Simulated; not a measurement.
BeS: single-point calculation

The run: single-point calculation of BeS (Pm-3m, 2 atoms in the cell). Method and program: DFT, PBE, plane waves, PAW, no spin polarisation.

The structure was built on a prototype by a generator. The geometry comes from this level: r2SCAN. Figures and captions count atoms from 1; the log counts them from 0 in places.

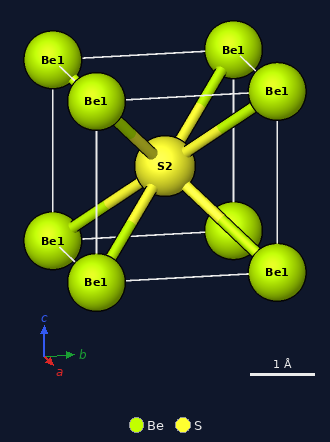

**Figure 1.** The input geometry (ball-and-stick view of the cell of the calculation, seen slightly off an axis; atoms are numbered from 1 in the order of the input). Near neighbours in the crystal (not all of them lie inside the picture): Be has 8 S at 2.55 Å; S has 8 Be at 2.55 Å.

## Summary

| quantity | value |
| --- | --- |
| outcome | converged |
| space group (tolerance 0.01 Å) | Pm-3m (221) |
| electrons treated | 8 |
| free energy | −993.9422 eV |
| Fermi energy | 8.706 eV |
| band gap | none (metallic) |
| pressure | −2.22 GPa |
| largest force (length of the vector) | under 0.001 eV/Å |
| hardware | 4 threads of AMD EPYC (Zen 3), 189 GiB of memory available, shared host |
| wall time | 0.9 s (CPU time 1.6 s) |
| peak memory | 0.29 GiB |

## Input file
```yaml
crystal:
  lattice:
    - [2.9413850451, 0.0, 0.0]
    - [0.0, 2.9413850451, 0.0]
    - [0.0, 0.0, 2.9413850451]
  atoms:
    - { symbol: Be, position: [0.0, 0.0, 0.0] }
    - { symbol: S, position: [0.5, 0.5, 0.5] }
kpoints:
  mp_grid: { grid: [6, 6, 6] }
hamiltonian:
  xc: pbe
scf:
  occupations: { method: fermi_dirac, width: 0.02 }
  n_extra_bands: 4
output:
  forces: true
  stress: true
  eigenvalues: true
  write_density: true
  write_potential: true
  elf: true
  volumetric_format: npy
```

Launched with:
```bash
dft run input.yaml --threads 4 --pin off --max-ram 3686MiB --backend cpu --events-out ev --progress --plain --runs-dir out
```

## Log
```
scf.n_extra_bands = 4 over 4 filled bands (N_el = 8.0): the run solves 8 bands
Engine: dft, x86_64-unknown-linux-gnu
Pseudopotentials: kind: paw
Pseudopotential: Be, paw, valence charge 2, recommended cutoff 420 eV (normal), Be.paw
Pseudopotential: S, paw, valence charge 6, recommended cutoff 420 eV (normal), S.paw
Functional definition: PBE
  parameter kappa = 0.804
  parameter beta = 0.06672455060314922
  exchange = pbe_x(kappa = kappa, mu = beta*pi^2/3)
  correlation = pbe_c(beta = beta)
Crystal: 2 atoms, lattice volume = 25.448 Å³
Basis set: ecut = 420 eV, 485 PW (Γ), exchange–correlation on 40×40×40 points (8 copies of the dense FFT grid, shifted against one another)
Bands: 8, of which v1, the nominal top of the filled ones, is band 4 counted from 1 (3 counted from 0)
Symmetry: 48 space group operations
Space group: Pm-3m (ITA 221), of the structure as read, at distance tolerance 2.9e-5 Å
k-points: 20 of 216
Non-local potential: Be, projectors of the file, l = 0: 2, l = 1: 2, l = 2: 1
Non-local potential: S, projectors of the file, l = 0: 2, l = 1: 2, l = 2: 2
PAW form: soft (Blöchl's): semilocal exchange-correlation on the pseudo side does not see the compensation charge
PAW one-centre angular grid: Be, 110 points (default); XC on 64 Gauss nodes
PAW one-centre angular grid: S, 110 points (default); XC on 64 Gauss nodes
Initial density: superposition of atomic densities (neutral atoms: chi_scale 0, normalization atom), corrected by the library's trained network
Initial wavefunctions: pseudopotential atomic-orbital guess
Functional: x = pbe(κ = 0.804, μ = 0.2195149727645171), c = pbe(β = 0.06672455060314922)
SCF iter   1: F=—  HF=-993.944913 eV  |F-HF|=—  |Δ(HF+E_count)|=         —  Δρ=4.38e-3  dr2=8.46e-3  ethr=1.77e-3  ⟨swp⟩=7.0  Hψ=1260  notcnv=0
preconditioner: auto → none  [insulator: Δε(μ)=0.156 eV  Ē_g=11.286 eV  σ=0.020 eV  W_gap=0.62  n_scr=6 (ndim 8)  ℏωp=20.8 eV  f_vac=0.000  D(μ)=2.61/eV (n_scr^D=32)  ε∞_Penn≈4.4]
SCF iter   2: F=—  HF=-993.942069 eV  |F-HF|=—  |Δ(HF+E_count)|=   2.84e-3  Δρ=1.41e-3  dr2=3.61e-4  ethr=1.06e-4  ⟨swp⟩=2.0  Hψ=394  notcnv=0
SCF iter   3: F=—  HF=-993.942019 eV  |F-HF|=—  |Δ(HF+E_count)|=   5.06e-5  Δρ=6.33e-4  dr2=6.94e-5  ethr=4.51e-6  ⟨swp⟩=2.0  Hψ=221  notcnv=0
SCF iter   4: F=—  HF=-993.942214 eV  |F-HF|=—  |Δ(HF+E_count)|=   1.95e-4  Δρ=2.01e-4  dr2=5.98e-6  ethr=8.67e-7  ⟨swp⟩=1.2  Hψ=168  notcnv=0
SCF iter   5: F=—  HF=-993.942215 eV  |F-HF|=—  |Δ(HF+E_count)|=   8.29e-7  Δρ=3.08e-5  dr2=1.60e-7  ethr=7.47e-8  ⟨swp⟩=2.0  Hψ=234  notcnv=0
SCF iter   6: F=-993.942215 eV  HF=-993.942215 eV  |F-HF|=8.71e-11  |Δ(HF+E_count)|=   2.27e-8  Δρ=2.75e-6  dr2=1.27e-9  ethr=1.25e-9  ⟨swp⟩=6.3  Hψ=702  notcnv=0
SCF 1 converged in 6 iterations: F = -993.942215 eV  dr2 = 1.27e-9
  greatest PAW one-centre occupation: 0.875 electrons in one spin orbital (limit 2), on the S atom at site 1 (counted from 0), in its partial waves of l = 0
SCF converged after 6 iterations
Free energy (F): -993.942215 eV
Harris-Foulkes:  -993.942215 eV  (|F-HF|=8.71e-11)
Internal energy: -993.939048 eV  (E = F + TS)
E sigma→0 (E₀):  -993.940631 eV
Entropy (-TS):   -0.003167 eV (-1.584 meV/atom)
Fermi energy:    8.705938 eV
--- Per-component energies (eV) ---
  E_band       = 18.994166
  E_kinetic    = 124.171302
  E_local      = -76.729441  (includes V_loc(G=0)·N_el)
  E_nonlocal   = 32.961798
  E_hartree    = 25.870551
  E_xc         = -115.830756
  E_vxc        = -107.044099  (∫ρ·V_xc dr)
  E_paw        = -659.470033  (= ΣΔE_a)
  E_vpaw       = -6.106548  (= ΣTr[D̂ρ^β])
  E_aug_tail   = 0.000001  (compensation charges beyond the density's cutoff)
  E_ewald      = -324.912470
  E_smearing   = -0.003167  (= −TS)
  E_closure    = 0.000000  (closes the sum)
  Σ components = -993.942215   (vs F -993.942215, Δ=0.00e0)
--- Forces (eV/Å), atoms counted from 1 ---
  atom   1  Be    -0.00000000    -0.00000000    -0.00000000
  atom   2  S      0.00000000    -0.00000000     0.00000000
  max |Σ_I F_I| component: 5.87e-30 eV/Å
--- Stress (GPa, compression-positive) ---
       -2.222081       0.000000      -0.000000
        0.000000      -2.222081       0.000000
        0.000000       0.000000      -2.222081
  P = ⅓ Tr σ = -2.2221 GPa (-22.221 kbar)
--- Band table (eV; the first three rows and the last of 20) ---
  k-point 0: bands = ["-7.2786", "7.0661", "7.0661", "7.0661", "10.3720", "13.7969", "13.7969", "18.7301"]
  k-point 1: bands = ["-6.9451", "4.6157", "7.3837", "7.3837", "11.1744", "14.2108", "16.0704", "17.4354"]
  k-point 2: bands = ["-6.0902", "1.5741", "8.1934", "8.1934", "11.8660", "15.1641", "15.1641", "15.3466"]
  k-point 19: bands = ["-2.1025", "4.3239", "4.3239", "4.3239", "8.2810", "8.2810", "8.2810", "12.6736"]
```

## File rho_z.tsv
```
# z_ang	rho[e/angstrom^3]
# format = dft-planar-average/11
# lattice	2.941385045	0.000000000	0.000000000
# lattice	0.000000000	2.941385045	0.000000000
# lattice	0.000000000	0.000000000	2.941385045
# sites	2
# site	4	0.000000000	0.000000000	0.000000000
# site	16	1.470692523	1.470692523	1.470692523
0.000000	1.466328e-1
0.147069	1.538933e-1
0.294139	1.754326e-1
0.441208	2.110429e-1
0.588277	2.608063e-1
0.735346	3.219639e-1
0.882416	3.842225e-1
1.029485	4.313708e-1
1.176554	4.526326e-1
1.323623	4.535548e-1
1.470693	4.508302e-1
1.617762	4.535548e-1
1.764831	4.526326e-1
1.911900	4.313708e-1
2.058970	3.842225e-1
2.206039	3.219639e-1
2.353108	2.608063e-1
2.500177	2.110429e-1
2.647247	1.754326e-1
2.794316	1.538933e-1
```

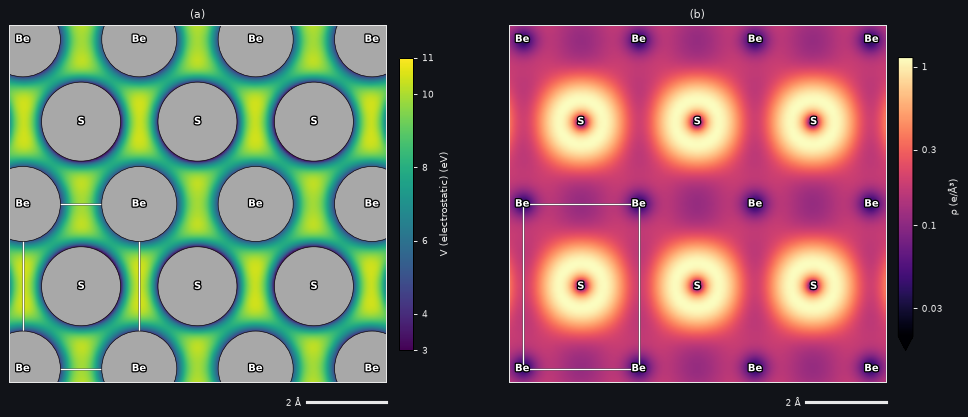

**Figure 2.** (a) electrostatic potential energy of an electron; (b) valence charge density (pseudo) on the (101) plane of the conventional cell. Grey discs, where drawn, cover atomic cores. Atoms in the plane: Be and S. Be–S (2.55 Å): ρ at the midpoint is about 0.29 e/Å³. Away from the nuclei the density in this plane falls to 0.11 e/Å³ at its lowest. Outside the cores the potential energy rises away from the atoms and is highest about 1.5 Å from the nearest atoms; outside the discs it spans about 7 eV, and its zero is arbitrary. The plotted fields are those of the smooth pseudo-waves, so they aren't physical inside the PAW spheres.

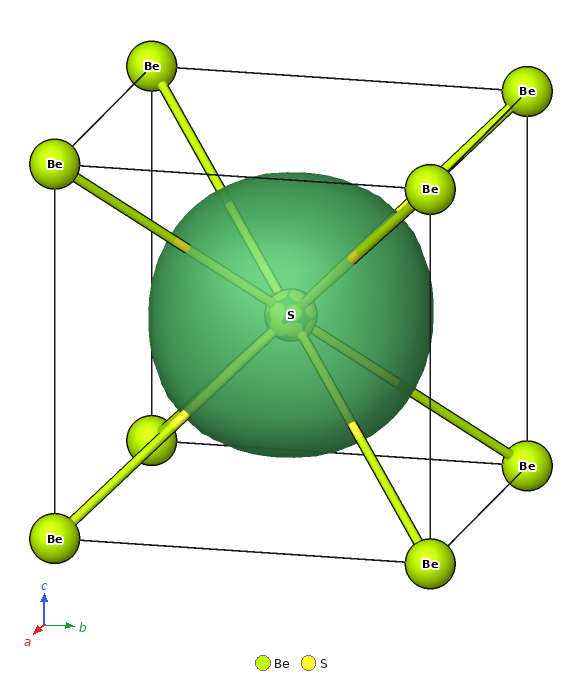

**Figure 3.** Isosurface of the valence pseudo-density at 0.4 e/Å³ (green), seen slightly off an axis. Sticks mark near contacts. The outline is the cell set on symmetry axes. At this value the density breaks into separate islands; it holds about 50 % of the electrons treated as valence. It is pinched off along the Be–S (2.55 Å) contacts. On the grid the lowest density along these lines, outside the cores, is 0.18 e/Å³ (Be–S, 2.55 Å).
